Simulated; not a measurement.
# Band-structure calculation of SnO2

System: SnO2 (6 atoms in the cell).
Method: DFT PBE, scalar-relativistic, plane waves, PAW, no spin polarisation.

The structure was made by a generator, so it may or may not be a known phase. Figures and captions count atoms from 1; the log counts them from 0 in places.

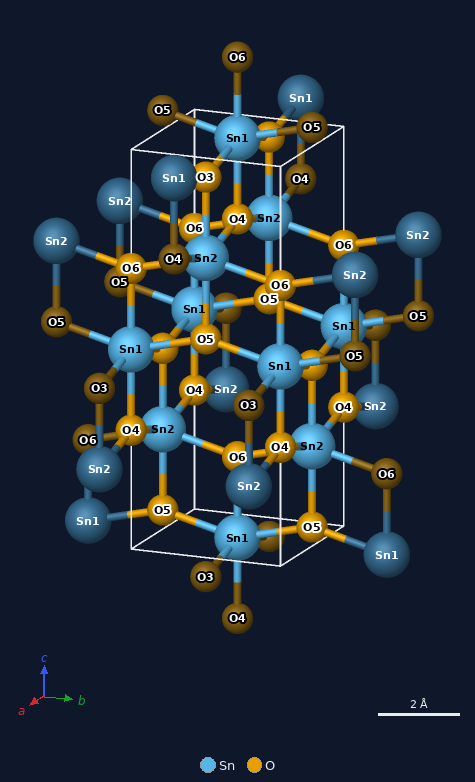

Figure 1. The input geometry (ball-and-stick view of the cell 2 times as large as that of the calculation, set on its symmetry axes, seen slightly off an axis; neighbours outside the cell are drawn fainter; atoms are numbered from 1 in the order of the input). An atom can appear more than once, as a periodic image.

Summary:

```csv
quantity,value
outcome,converged
space group (tolerance 0.01 Å),I4₁/amd (141)
electrons treated,52
free energy,−14317.6302 eV
Fermi energy,7.185 eV
gap on the k-point mesh,1.32 eV
gap on the band path,1.32 eV
pressure,0.01 GPa
largest force (length of the vector),under 0.001 eV/Å
hardware,"1 thread of Intel Xeon @ 2.50GHz (Skylake/Cascade Lake), 189 GiB of memory available, shared host"
wall time,4.3 min
peak memory,0.81 GiB
```

The input:
```yaml
crystal:
  lattice:
    - [-2.0261726157, 2.0261726157, 5.1817904595]
    - [2.0261726157, -2.0261726157, 5.1817904595]
    - [2.0261726157, 2.0261726157, -5.1817904595]
  atoms:
    - { symbol: Sn, position: [0.5, 0.5, 0.0] }
    - { symbol: Sn, position: [0.25, 0.75, 0.5] }
    - { symbol: O, position: [0.4523952938, 0.9523952938, 0.5] }
    - { symbol: O, position: [0.2976047062, 0.2976047062, 0.0] }
    - { symbol: O, position: [0.0476047062, 0.5476047062, 0.5] }
    - { symbol: O, position: [0.7023952938, 0.7023952938, 0.0] }
basis:
  ecutwfc: 420
kpoints:
  mp_grid: { grid: [10, 10, 10] }
  band_path:
    path:
      - [[0.0, 0.0, 0.0], [0.0, 0.0, 0.5], [0.25, 0.25, 0.25], [0.0, 0.5, 0.0], [0.0, 0.0, 0.0], [0.5, 0.5, -0.5], [0.28822374, 0.71177626, -0.28822374]]
      - [[-0.28822374, 0.28822374, 0.28822374], [0.0, 0.0, 0.0]]
      - [[0.0, 0.0, 0.5], [-0.07644748, 0.07644748, 0.5]]
      - [[0.5, 0.5, -0.07644748], [0.5, 0.5, -0.5]]
    npoints: 14
hamiltonian:
  xc: pbe
scf:
  occupations: { method: gaussian, width: 0.02 }
  n_extra_bands: 15
output:
  forces: true
  stress: true
  eigenvalues: true
  populations: true
  dos: { projected: true, de: 0.02, nscf_kmesh: { grid: [15, 15, 15] } }
  bader: true
  write_density: true
  write_potential: true
  elf: true
  volumetric_format: npy
```

Command:
```bash
dft run input.yaml --threads 1 --pin off --max-ram 2560MiB --backend cpu --events-out ev --progress --plain --runs-dir out
```

Log:
```
scf.n_extra_bands = 15 over 26 filled bands (N_el = 52.0): the run solves 41 bands
Engine: dft, x86_64-unknown-linux-gnu
Pseudopotentials: kind: paw
Pseudopotential: Sn, paw, valence charge 14, recommended cutoff 420 eV (normal), Sn.paw
Pseudopotential: O, paw, valence charge 6, recommended cutoff 420 eV (normal), O.paw
Functional definition: PBE
  parameter kappa = 0.804
  parameter beta = 0.06672455060314922
  exchange = pbe_x(kappa = kappa, mu = beta*pi^2/3)
  correlation = pbe_c(beta = beta)
Crystal: 6 atoms, lattice volume = 85.093 Å³
Basis set: ecut = 420 eV, 1669 PW (Γ), exchange–correlation on 80×80×80 points (8 copies of the dense FFT grid, shifted against one another)
Bands: 41, of which v1, the nominal top of the filled ones, is band 26 counted from 1 (25 counted from 0)
Symmetry: 16 space group operations
Space group: I41/amd (ITA 141), of the structure as read, at distance tolerance 4.4e-5 Å
k-points: 102 of 1000
Non-local potential: Sn, projectors of the file, l = 0: 2, l = 1: 2, l = 2: 2, l = 3: 2
Non-local potential: O, projectors of the file, l = 0: 2, l = 1: 2, l = 2: 1
PAW form: soft (Blöchl's): semilocal exchange-correlation on the pseudo side does not see the compensation charge
PAW one-centre angular grid: Sn, 590 points (default); XC on 64 Gauss nodes
PAW one-centre angular grid: O, 110 points (default); XC on 64 Gauss nodes
Initial density: superposition of atomic densities (neutral atoms: chi_scale 0, normalization atom), corrected by the library's trained network
Initial wavefunctions: pseudopotential atomic-orbital guess
Functional: x = pbe(κ = 0.804, μ = 0.2195149727645171), c = pbe(β = 0.06672455060314922)
SCF iter   1: F=—  HF=-14317.627969 eV  |F-HF|=—  |Δ(HF+E_count)|=         —  Δρ=1.98e-3  dr2=1.45e-3  ethr=1.77e-3  ⟨swp⟩=5.9  Hψ=18662  notcnv=0  defer=343
preconditioner: auto → Resta (q_TF=auto, 2.513 Å⁻¹)  ε∞=2.6  [insulator: Δε(μ)=1.334 eV  Ē_g=22.724 eV  σ=0.020 eV  W_gap=1.00  n_scr=32 (ndim 8)  ℏωp=29.0 eV  f_vac=0.148  D(μ)=0.00/eV (n_scr^D=0)  ε∞_Penn≈2.6]
SCF iter   2: F=—  HF=-14317.629735 eV  |F-HF|=—  |Δ(HF+E_count)|=   1.77e-3  Δρ=9.24e-4  dr2=2.64e-4  ethr=2.79e-6  ⟨swp⟩=2.0  Hψ=8234  notcnv=0  defer=890
SCF iter   3: F=—  HF=-14317.630166 eV  |F-HF|=—  |Δ(HF+E_count)|=   4.31e-4  Δρ=2.72e-4  dr2=3.32e-5  ethr=5.08e-7  ⟨swp⟩=2.0  Hψ=4970  notcnv=0  defer=890
SCF iter   4: F=—  HF=-14317.630207 eV  |F-HF|=—  |Δ(HF+E_count)|=   4.10e-5  Δρ=5.22e-5  dr2=1.45e-6  ethr=6.38e-8  ⟨swp⟩=2.0  Hψ=4605  notcnv=0  defer=890
SCF iter   5: F=—  HF=-14317.630209 eV  |F-HF|=—  |Δ(HF+E_count)|=   2.32e-6  Δρ=1.90e-5  dr2=1.94e-7  ethr=2.79e-9  ⟨swp⟩=2.0  Hψ=5891  notcnv=0  defer=890
SCF iter   6: F=-14317.630209 eV  HF=-14317.630209 eV  |F-HF|=2.78e-8  |Δ(HF+E_count)|=   2.72e-7  Δρ=4.29e-6  dr2=1.01e-8  ethr=1.92e-10  ⟨swp⟩=17.3  Hψ=33641  notcnv=0
SCF 1 converged in 6 iterations: F = -14317.630209 eV  dr2 = 1.01e-8
  greatest PAW one-centre occupation: 0.995 electrons in one spin orbital (limit 2), on the Sn atom at site 1 (counted from 0), in its partial waves of l = 2
```

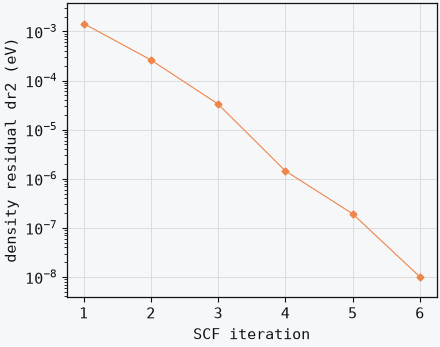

Figure 2. Convergence of the self-consistent field: density residual dr2 against the SCF iteration. The residual falls at every step.

```
NSCF: frozen V_eff on 130 k-points
NSCF: frozen V_eff on 288 k-points
SCF converged after 6 iterations
Free energy (F): -14317.630209 eV
Harris-Foulkes:  -14317.630209 eV  (|F-HF|=2.78e-8)
Internal energy: -14317.630209 eV  (E = F + TS)
E sigma→0 (E₀):  -14317.630209 eV
Fermi energy:    7.185093 eV
--- Per-component energies (eV) ---
  E_band       = -245.017734
  E_kinetic    = 1077.573971
  E_local      = -3639.321859  (includes V_loc(G=0)·N_el)
  E_nonlocal   = 133.819877
  E_hartree    = 1816.577730
  E_xc         = -1052.995028
  E_vxc        = -561.238349  (∫ρ·V_xc dr)
  E_paw        = -8928.161857  (= ΣΔE_a)
  E_vpaw       = -889.020005  (= ΣTr[D̂ρ^β])
  E_aug_tail   = 0.009815  (compensation charges beyond the density's cutoff)
  E_ewald      = -3725.132858
  E_smearing   = -0.000000  (= −TS)
  E_closure    = 0.000000  (closes the sum)
  Σ components = -14317.630209   (vs F -14317.630209, Δ=0.00e0)
--- Forces (eV/Å), atoms counted from 1 ---
  atom   1  Sn     0.00000000     0.00000000     0.00000000
  atom   2  Sn     0.00000000    -0.00000000     0.00000000
  atom   3  O      0.00000000     0.00000000     0.00022997
  atom   4  O     -0.00000000     0.00000000    -0.00022997
  atom   5  O      0.00000000     0.00000000    -0.00022997
  atom   6  O      0.00000000     0.00000000     0.00022997
  max |Σ_I F_I| component: 5.20e-18 eV/Å
--- Stress (GPa, compression-positive) ---
        0.007878       0.000000      -0.000000
        0.000000       0.007878      -0.000000
       -0.000000      -0.000000      -0.000138
  P = ⅓ Tr σ = 0.0052 GPa (0.052 kbar)
--- Band table (eV; the first three rows and the last of 102) ---
  k-point 0: bands = ["-13.8612", "-13.8274", "-13.7148", "-13.2397", "-13.1565", "-13.1565", "-13.0402", "-13.0190", "-13.0190", "-13.0031", "-11.6464", "-9.2746", "-8.5525", "-8.3729", "1.5580", "1.9374", "1.9374", "2.5935", "3.2758", "3.2758", "4.8264", "5.4718", "5.8991", "5.8991", "6.1897", "6.1897", "7.8449", "11.8019", "15.8192", "16.1417", "16.2756", "17.8150", "17.8150", "18.5382", "18.5382", "18.9744", "20.4055", "21.0423", "21.4583", "21.4583", "24.3973"]
  k-point 1: bands = ["-13.8449", "-13.7885", "-13.6779", "-13.2606", "-13.1584", "-13.1501", "-13.0415", "-13.0283", "-13.0233", "-13.0026", "-11.5364", "-9.3477", "-8.5770", "-8.5156", "0.6421", "2.1755", "2.3086", "2.7579", "2.9026", "3.8287", "5.0704", "5.3620", "5.5220", "5.9222", "6.0523", "6.2395", "8.5232", "11.8660", "15.9726", "16.1216", "16.3247", "17.1848", "17.8119", "18.0421", "18.0637", "19.2078", "20.3085", "21.5050", "21.8334", "22.1357", "24.2711"]
  k-point 2: bands = ["-13.8000", "-13.6796", "-13.5738", "-13.3208", "-13.1644", "-13.1320", "-13.0441", "-13.0392", "-13.0351", "-13.0051", "-11.2302", "-9.5414", "-8.8838", "-8.6671", "-0.2577", "1.7531", "2.1280", "2.8099", "3.9450", "4.7414", "4.8305", "5.0673", "5.5758", "5.6912", "5.9795", "6.3530", "9.8080", "12.0996", "15.9497", "15.9894", "16.1299", "16.5667", "17.1543", "17.4706", "18.0634", "18.6313", "21.4254", "21.8360", "22.7792", "23.0634", "23.6788"]
  k-point 101: bands = ["-14.0010", "-14.0010", "-13.2819", "-13.2819", "-13.1924", "-13.1924", "-13.0217", "-13.0217", "-12.9804", "-12.9804", "-10.8803", "-10.8803", "-8.0940", "-8.0940", "1.5830", "1.5830", "2.9339", "2.9339", "3.7985", "3.7985", "3.9335", "3.9335", "5.5538", "5.5538", "6.2814", "6.2814", "10.4853", "10.4853", "14.1634", "14.1634", "18.2039", "18.2039", "18.2869", "18.2869", "19.7698", "19.7698", "20.1001", "20.1001", "21.4697", "21.4697", "23.1037"]
--- Löwdin populations: 6 sites ---
  site symbol       q [e]
     0     Sn     12.2613
     1     Sn     12.2613
     2      O      6.8031
     3      O      6.8031
     4      O      6.8031
     5      O      6.8031
  spilling = 0.005094 (of n_electrons = 52.000000)
--- Bader charges: 6 sites ---
  site symbol  charge [e]  shift [e]
     0     Sn      2.4611     0.0140
     1     Sn      2.4611     0.0140
     2      O     -1.2305     0.0070
     3      O     -1.2305     0.0070
     4      O     -1.2305     0.0070
     5      O     -1.2305     0.0070
  estimated error of the sums over rays = 5.4e-4 e
```

File bader_charges.tsv:
```
# site	symbol	x_ang	y_ang	z_ang	partial_charge_e	electrons	volume_ang3	relative_density_drop	shared_charge_e	partial_wave_shift_e
# quadrature_error_electrons = 5.4e-4
0	Sn	0.0000	0.0000	5.1818	2.46109	47.53891	11.13	-	2.46109	0.01396
1	Sn	2.0262	0.0000	2.5909	2.46108	47.53892	11.13	-	2.46108	0.01396
2	O	2.0262	0.0000	4.6884	-1.23054	9.23054	15.71	-	-1.23054	0.00698
3	O	0.0000	0.0000	3.0843	-1.23054	9.23054	15.71	-	-1.23054	0.00698
4	O	2.0262	0.0000	0.4934	-1.23054	9.23054	15.71	-	-1.23054	0.00698
5	O	0.0000	0.0000	7.2793	-1.23054	9.23054	15.71	-	-1.23054	0.00698
```

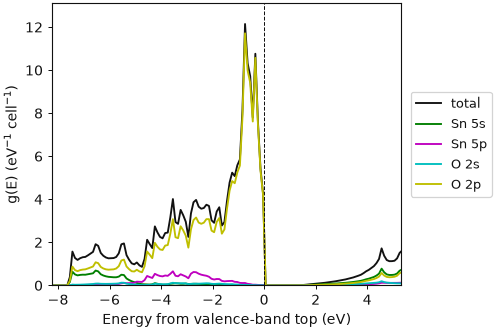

Figure 3. Density of states (projected on Löwdin-orthogonalised atomic shells), with energies from the valence-band top. There is a gap of 1.32 eV on the k-point mesh.

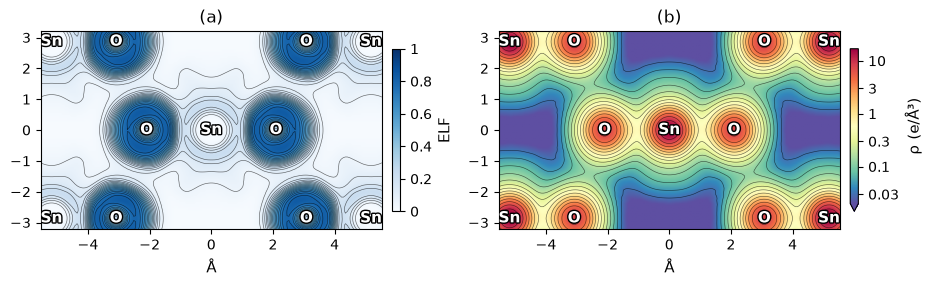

Figure 4. (a) electron localisation function; (b) valence pseudo-density on the (110) plane of the conventional cell. Atoms in the plane: Sn and O. Sn–O (2.10 Å): the density is about 0.63 e/Å³ at the midpoint; the ELF is about 0.25 at the midpoint. Away from the nuclei the density in this plane falls to 0.01 e/Å³ at its lowest. The fields are those of the smooth PAW valence density.

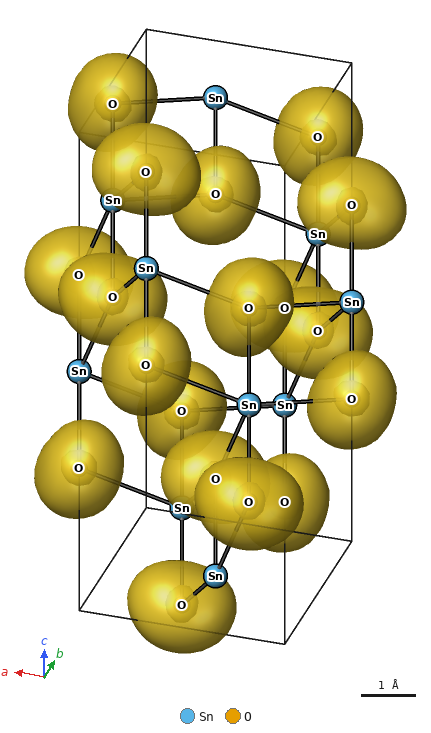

Figure 5. Isosurface of the electron localisation function at 0.65 (yellow), seen at an oblique angle. Core shells and regions of very low density are left out. Sticks mark near contacts. The outline is the cell set on symmetry axes. Values along the shortest contacts: Sn–O (2.09 Å): the ELF is about 0.25 at the midpoint.
